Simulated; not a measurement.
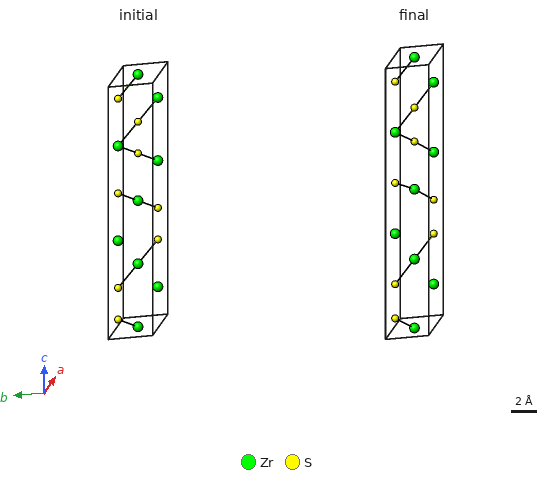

The structure of crystalline ZrS (a generated structure, set up in P-3m1) before (left) and after (right) a relaxation, at one scale.

The picture is a ball-and-stick view of the cell of the calculation (origin shifted), seen from a free direction.

Case: stacking ABCBABAC.

Computed with DFT PBE, scalar-relativistic, plane waves, PAW.

Input file:
```yaml
crystal:
  lattice:
    - [3.707864117, 0.0, 0.0]
    - [-1.8539320585, 3.2111045191, 0.0]
    - [0.0, 0.0, 24.0037330015]
  atoms:
    - { symbol: Zr, position: [0.0, 0.0, 0.0] }
    - { symbol: S, position: [0.6666666667, 0.3333333333, 0.0625] }
    - { symbol: Zr, position: [0.3333333333, 0.6666666667, 0.125] }
    - { symbol: S, position: [0.0, 0.0, 0.1875] }
    - { symbol: Zr, position: [0.6666666667, 0.3333333333, 0.25] }
    - { symbol: S, position: [0.0, 0.0, 0.3125] }
    - { symbol: Zr, position: [0.3333333333, 0.6666666667, 0.375] }
    - { symbol: S, position: [0.6666666667, 0.3333333333, 0.4375] }
    - { symbol: Zr, position: [0.0, 0.0, 0.5] }
    - { symbol: S, position: [0.6666666667, 0.3333333333, 0.5625] }
    - { symbol: Zr, position: [0.3333333333, 0.6666666667, 0.625] }
    - { symbol: S, position: [0.6666666667, 0.3333333333, 0.6875] }
    - { symbol: Zr, position: [0.0, 0.0, 0.75] }
    - { symbol: S, position: [0.3333333333, 0.6666666667, 0.8125] }
    - { symbol: Zr, position: [0.6666666667, 0.3333333333, 0.875] }
    - { symbol: S, position: [0.3333333333, 0.6666666667, 0.9375] }
basis:
  ecutwfc: 420
kpoints:
  mp_grid: { grid: [12, 12, 2] }
hamiltonian:
  xc: pbe
scf:
  occupations: { method: gaussian, width: 0.1 }
output:
  forces: true
  stress: true
  eigenvalues: true
  populations: true
relax:
  adjacent_minimum: "off"
  f_tol: 0.01
  max_steps: 45
  cell: { stress_tol: 0.05 }
```

Command:
```bash
dft run input.yaml --threads 1 --pin off --max-ram 2560MiB --backend cpu --events-out ev --progress --plain --runs-dir out
```

What changed between the two?

Answer. The run was cut off at its time limit before it had confirmed the relaxation, so the last structure need not be the relaxed one. The largest moves relative to the cell, 0.24 Å, are those of Zr1 and Zr3. Zr1 goes along +c. By element the largest moves are Zr 0.24 Å, S 0.06 Å. Cell: a = b 3.708 → 3.590 Å (−3.2 %), c 24.004 → 25.756 Å (+7.3 %). Volume +0.6 %. Near-neighbour distances that change, for instance: Zr1–Zr3 3.686 → 3.438 Å, S2–Zr3 2.614 → 2.485 Å, Zr1–S16 2.614 → 2.737 Å, S10–Zr11 2.614 → 2.680 Å. Among the angles between lasting bonds that change: S4–Zr3–S4 90.3° → 81.9°, Zr3–S4–Zr3 90.3° → 81.9°, S2–Zr3–S4 180.0° → 172.7°. The space group stays P-3m1 (No. 164). Over 5 geometry steps the energy falls by 42.2 meV per atom. The largest force component goes from 0.52 to 0.13 eV/Å. Pressure: 0.57 GPa at the start and 0.27 GPa at the end.

Run time: the PBE cell relaxation behind this (16 atoms in its input) was stopped at its time limit after 17 min of wall time on one thread of Intel Xeon at 2.5 GHz (Skylake/Cascade Lake), with a peak memory of 0.97 GiB. The host was shared, and the program was a development build.
